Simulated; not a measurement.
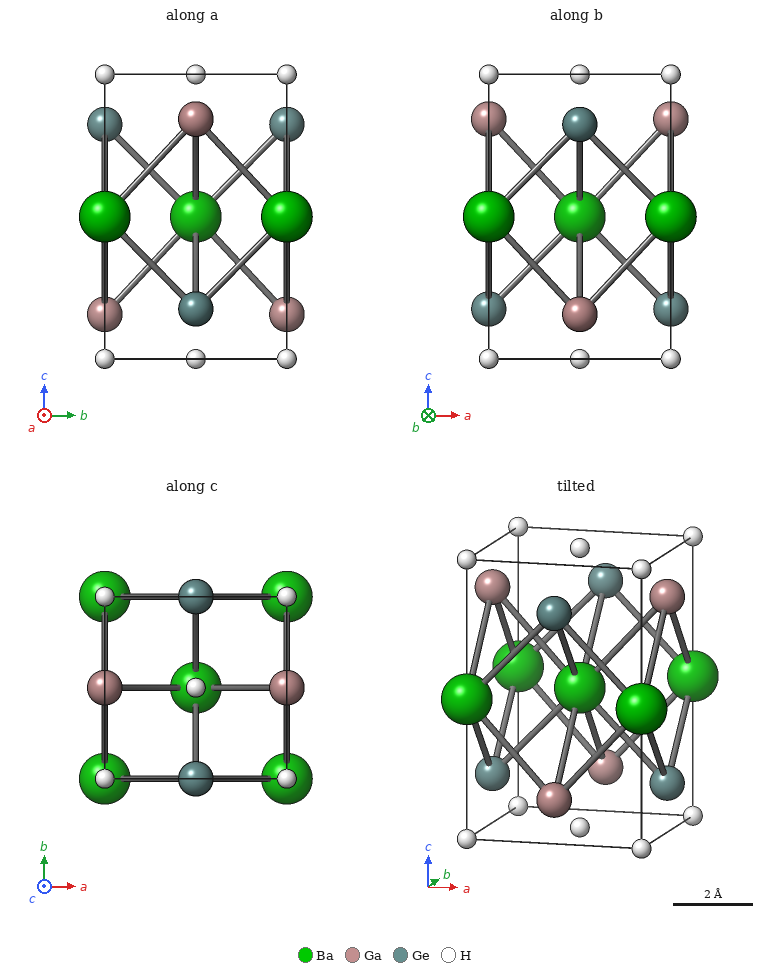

Shown here is a ball-and-stick view of the crystal, taken along the a axis, along the b axis, along the c axis and slightly off an axis. The edges of the conventional unit cell are marked.

Lattice parameters: a = 4.664 Å, b = 4.664 Å, c = 7.286 Å, α = 90.00°, β = 90.00°, γ = 90.00°. Put a along x and b in the xy plane.

Q: Transcribe the picture into a POSCAR file, with free fractional coordinates to two decimals.

A:
```
Ba Ga Ge H
1.0
     4.664    0.000    0.000
     0.000    4.664    0.000
     0.000    0.000    7.286
Ba Ga Ge H
2 2 2 2
Direct
  0.00 0.00 0.50
  0.50 0.50 0.50
  0.50 0.00 0.16
  0.00 0.50 0.84
  0.50 0.00 0.82
  0.00 0.50 0.18
  0.00 0.00 0.00
  0.50 0.50 0.00
```

Starting structure: a structure type filled with these elements by a generator (whether the compound takes this form wasn't checked). Cell shown after relaxation with DFT PBEsol, scalar-relativistic, plane waves, PAW.

Cost: the PBEsol cell relaxation behind this (8 atoms in its input) needed 4.1 min of wall time on one thread of Arm Neoverse V1, with a peak memory of 0.65 GiB. The host was shared, so the time is rough. The program was a development build.
